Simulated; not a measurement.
**MgS: band-structure calculation**

- system: MgS (Imm2, 2 atoms in the cell)
- method: DFT, PBE, plane waves, PAW, no spin polarisation

The structure was built on a prototype by a generator. The geometry comes from this level: r2SCAN (a point of a series of strains). It belongs to a series of runs on one base structure; here: shear_xy strain -0.6%.

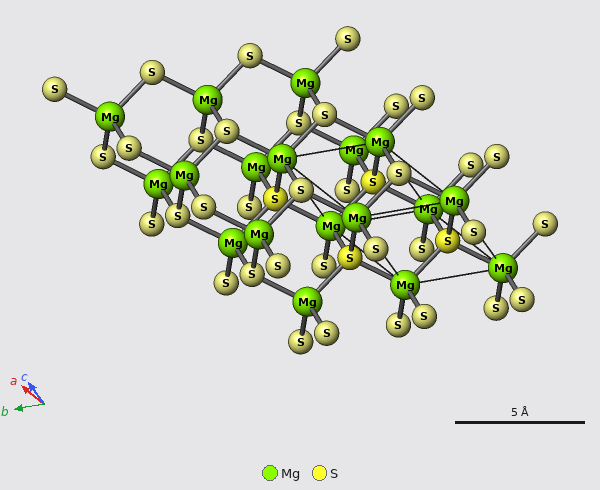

The input geometry (ball-and-stick view of the reduced cell, repeated 2 × 2 × 1, seen at an oblique angle; neighbours outside the cell are drawn fainter).

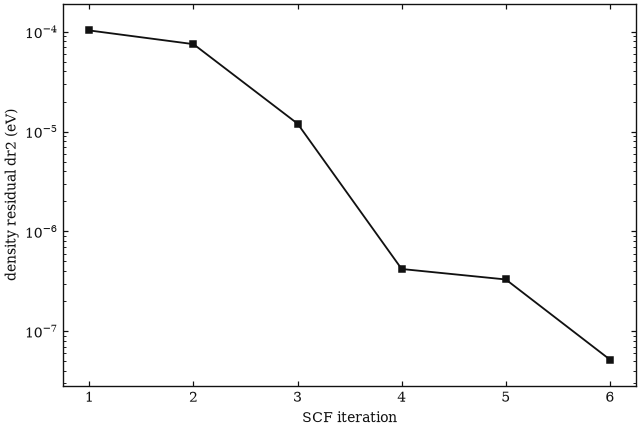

Convergence of the self-consistent field: density residual dr2 against the SCF iteration. The residual falls at every step.

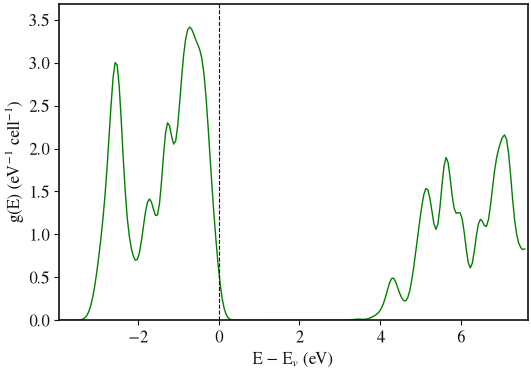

Density of states (the curve is built from the levels of the k mesh with Gaussians 0.3 eV wide, which also blur the band edges), with energies from the valence-band top. There is a gap of 3.45 eV on the k-point mesh. Small ripples come from the finite k-point mesh.

The input that produced these results follows, with the program's output.

**The input**
```yaml
crystal:
  lattice:
    - [-0.0090588059, 2.8308768389, 2.8308768389]
    - [2.8308768389, -0.0090588059, 2.8308768389]
    - [2.8218180331, 2.8218180331, 0.0]
  atoms:
    - { symbol: Mg, position: [-0.0005885629, -0.0005885629, 0.0005885629] }
    - { symbol: S, position: [0.2505885629, 0.2505885629, 0.2494114371] }
kpoints:
  mp_grid: { grid: [8, 8, 8] }
  band_path:
    path:
      - [0.0, 0.0, 0.0]
      - [-0.5, -0.5, 0.0]
      - [-0.375, -0.375, 0.25]
      - [-0.375, 0.0, 0.375]
      - [0.0, 0.0, 0.5]
      - [-0.5, -0.25, 0.25]
    npoints: 1
hamiltonian:
  xc: pbe
scf:
  occupations: { method: fermi_dirac, width: 0.02 }
  n_extra_bands: 4
output:
  forces: true
  stress: true
  eigenvalues: true
```

**Output**
```
scf.n_extra_bands = 4 over 8 filled bands (N_el = 16.0): the run solves 12 bands
Engine: dft, aarch64-unknown-linux-gnu
Pseudopotentials: kind: paw
Pseudopotential: Mg, paw, valence charge 10, recommended cutoff 420 eV (normal), Mg.paw
Pseudopotential: S, paw, valence charge 6, recommended cutoff 420 eV (normal), S.paw
Functional definition: PBE
  parameter kappa = 0.804
  parameter beta = 0.06672455060314922
  exchange = pbe_x(kappa = kappa, mu = beta*pi^2/3)
  correlation = pbe_c(beta = beta)
Crystal: 2 atoms, lattice volume = 45.372 Å³
Basis set: ecut = 420 eV, 893 PW (Γ), exchange–correlation on 54×54×54 points (8 copies of the dense FFT grid, shifted against one another)
Bands: 12, of which v1, the nominal top of the filled ones, is band 8 counted from 1 (7 counted from 0)
Symmetry: 4 space group operations
Space group: Imm2 (ITA 44), of the structure as read, at distance tolerance 3.6e-5 Å
k-points: 95 of 512 (time reversal used)
Non-local potential: Mg, projectors of the file, l = 0: 3, l = 1: 2, l = 2: 1
Non-local potential: S, projectors of the file, l = 0: 2, l = 1: 2, l = 2: 2
PAW form: soft (Blöchl's): semilocal exchange-correlation on the pseudo side does not see the compensation charge
PAW one-centre angular grid: Mg, 110 points (default); XC on 64 Gauss nodes
PAW one-centre angular grid: S, 110 points (default); XC on 64 Gauss nodes
Initial density: superposition of atomic densities (neutral atoms: chi_scale 0, normalization atom), corrected by the library's trained network
Initial wavefunctions: pseudopotential atomic-orbital guess
Functional: x = pbe(κ = 0.804, μ = 0.2195149727645171), c = pbe(β = 0.06672455060314922)
SCF iter   1: F=—  HF=-2828.718362 eV  |F-HF|=—  |Δ(HF+E_count)|=         —  Δρ=5.28e-4  dr2=1.03e-4  ethr=1.77e-3  ⟨swp⟩=7.1  Hψ=7555  notcnv=0
preconditioner: auto → none  [insulator: Δε(μ)=3.441 eV  Ē_g=11.139 eV  σ=0.020 eV  W_gap=1.00  n_scr=14 (ndim 8)  ℏωp=15.6 eV  f_vac=0.016  D(μ)=0.00/eV (n_scr^D=0)  ε∞_Penn≈3.0]
SCF iter   2: F=—  HF=-2828.717707 eV  |F-HF|=—  |Δ(HF+E_count)|=   6.55e-4  Δρ=3.50e-4  dr2=7.51e-5  ethr=6.44e-7  ⟨swp⟩=3.1  Hψ=3019  notcnv=0
SCF iter   3: F=—  HF=-2828.717721 eV  |F-HF|=—  |Δ(HF+E_count)|=   1.41e-5  Δρ=1.72e-4  dr2=1.20e-5  ethr=4.70e-7  ⟨swp⟩=2.0  Hψ=1399  notcnv=0
SCF iter   4: F=—  HF=-2828.717739 eV  |F-HF|=—  |Δ(HF+E_count)|=   1.76e-5  Δρ=3.52e-5  dr2=4.20e-7  ethr=7.50e-8  ⟨swp⟩=2.1  Hψ=1565  notcnv=0
SCF iter   5: F=—  HF=-2828.717741 eV  |F-HF|=—  |Δ(HF+E_count)|=   2.22e-6  Δρ=2.36e-5  dr2=3.30e-7  ethr=2.63e-9  ⟨swp⟩=2.1  Hψ=1811  notcnv=0
SCF iter   6: F=-2828.717741 eV  HF=-2828.717741 eV  |F-HF|=3.31e-8  |Δ(HF+E_count)|=   9.24e-8  Δρ=9.70e-6  dr2=5.20e-8  ethr=6.25e-10  ⟨swp⟩=3.0  Hψ=3850  notcnv=0
SCF 1 converged in 6 iterations: F = -2828.717741 eV  dr2 = 5.20e-8
  greatest PAW one-centre occupation: 1.000 electrons in one spin orbital (limit 2), on the Mg atom at site 0 (counted from 0), in its partial waves of l = 0
NSCF: frozen V_eff on 6 k-points
SCF converged after 6 iterations
Free energy (F): -2828.717741 eV
Harris-Foulkes:  -2828.717741 eV  (|F-HF|=3.31e-8)
Internal energy: -2828.717741 eV  (E = F + TS)
E sigma→0 (E₀):  -2828.717741 eV
Fermi energy:    4.883048 eV
--- Per-component energies (eV) ---
  E_band       = -369.863643
  E_kinetic    = 184.107732
  E_local      = -1883.950297  (includes V_loc(G=0)·N_el)
  E_nonlocal   = 123.594360
  E_hartree    = 682.684617
  E_xc         = -127.100500
  E_vxc        = -126.105162  (∫ρ·V_xc dr)
  E_paw        = -892.740575  (= ΣΔE_a)
  E_vpaw       = -32.879444  (= ΣTr[D̂ρ^β])
  E_aug_tail   = -0.000003  (compensation charges beyond the density's cutoff)
  E_ewald      = -915.313075
  E_smearing   = -0.000000  (= −TS)
  E_closure    = -0.000000  (closes the sum)
  Σ components = -2828.717741   (vs F -2828.717741, Δ=0.00e0)
--- Forces (eV/Å), atoms counted from 1 ---
  atom   1  Mg     0.00000000     0.00000000    -0.00182743
  atom   2  S     -0.00000000    -0.00000000     0.00182648
  max |Σ_I F_I| component: 9.51e-7 eV/Å
--- Stress (GPa, compression-positive) ---
        1.082910       0.194704       0.000000
        0.194704       1.082910       0.000000
        0.000000       0.000000       1.081508
  P = ⅓ Tr σ = 1.0824 GPa (10.824 kbar)
--- Band table (eV; the first three rows and the last of 95) ---
  k-point 0: bands = ["-70.6379", "-37.3927", "-37.3923", "-37.3920", "-8.1349", "3.1135", "3.1315", "3.1502", "6.5973", "11.0244", "11.0664", "11.1078"]
  k-point 1: bands = ["-70.6379", "-37.3930", "-37.3924", "-37.3920", "-8.0464", "2.4648", "3.0607", "3.0835", "7.2544", "10.9018", "11.2037", "11.2577"]
  k-point 2: bands = ["-70.6379", "-37.3939", "-37.3926", "-37.3922", "-7.8172", "1.2948", "2.9415", "2.9609", "8.1014", "10.9338", "11.2468", "11.2863"]
  k-point 94: bands = ["-70.6378", "-37.3949", "-37.3936", "-37.3930", "-7.2284", "0.3251", "2.0791", "2.1334", "7.0179", "8.7783", "14.2946", "15.4261"]
```

**File bands.tsv**
```
# k_distance	band_0	band_1	band_2	band_3	band_4	band_5	band_6	band_7	band_8	band_9	band_10	band_11
# fermi_ev = 4.883048
# lock_threshold_ev = 1e-6
# [0, 0, 0] at k_distance = 0.000000
# [-0.5, -0.5, 0] at k_distance = 1.109760
# [-0.375, -0.375, 0.25] at k_distance = 1.503378
# [-0.375, 0, 0.375] at k_distance = 2.181522
# [0, 0, 0.5] at k_distance = 2.859665
# [-0.5, -0.25, 0.25] at k_distance = 3.644390
# levels_relative_to = fermi_ev
# free_energy_ev = -2828.717741
# largest_residual_norms_ev = 3.037e-4 7.011e-4 6.655e-4 6.963e-4 1.900e-3 6.675e-4 1.307e-3 5.692e-4 1.819e-3 8.404e-4 9.633e-4 1.147e-3
0.000000	-75.520958	-42.275702	-42.275364	-42.275029	-13.017994	-1.769575	-1.751504	-1.732894	1.714261	6.141303	6.183352	6.224787
1.109760	-75.520849	-42.277912	-42.276660	-42.276003	-12.111437	-4.557986	-2.803971	-2.749681	2.134812	3.895238	9.411557	10.543077
1.503378	-75.520851	-42.277613	-42.277067	-42.275822	-12.122317	-4.225103	-3.605503	-2.582173	3.065235	5.249524	7.802713	8.365661
2.181522	-75.520852	-42.277673	-42.276716	-42.276093	-12.124877	-4.228622	-3.615866	-2.558315	3.084143	5.218735	7.807650	8.389930
2.859665	-75.520875	-42.278181	-42.275885	-42.275438	-12.328000	-4.865492	-2.093303	-2.078323	3.353976	5.837996	5.871793	6.859152
3.644390	-75.520849	-42.277470	-42.276921	-42.276185	-12.102923	-4.041596	-3.575291	-3.067459	3.779141	6.160108	6.427663	6.786361
```

**Results in brief**

```json
{"quantity": "outcome", "value": "converged"}
{"quantity": "space group (tolerance 0.01 Å)", "value": "Imm2 (44)"}
{"quantity": "electrons treated", "value": "16"}
{"quantity": "free energy", "value": "−2828.7177 eV"}
{"quantity": "Fermi energy", "value": "4.883 eV"}
{"quantity": "gap on the k-point mesh", "value": "3.45 eV"}
{"quantity": "pressure", "value": "1.08 GPa"}
{"quantity": "largest force (length of the vector)", "value": "0.002 eV/Å"}
{"quantity": "hardware", "value": "4 threads of an Arm (aarch64) CPU, shared host"}
{"quantity": "wall time", "value": "1.7 s (CPU time 6.1 s)"}
{"quantity": "peak memory", "value": "0.36 GiB"}
```
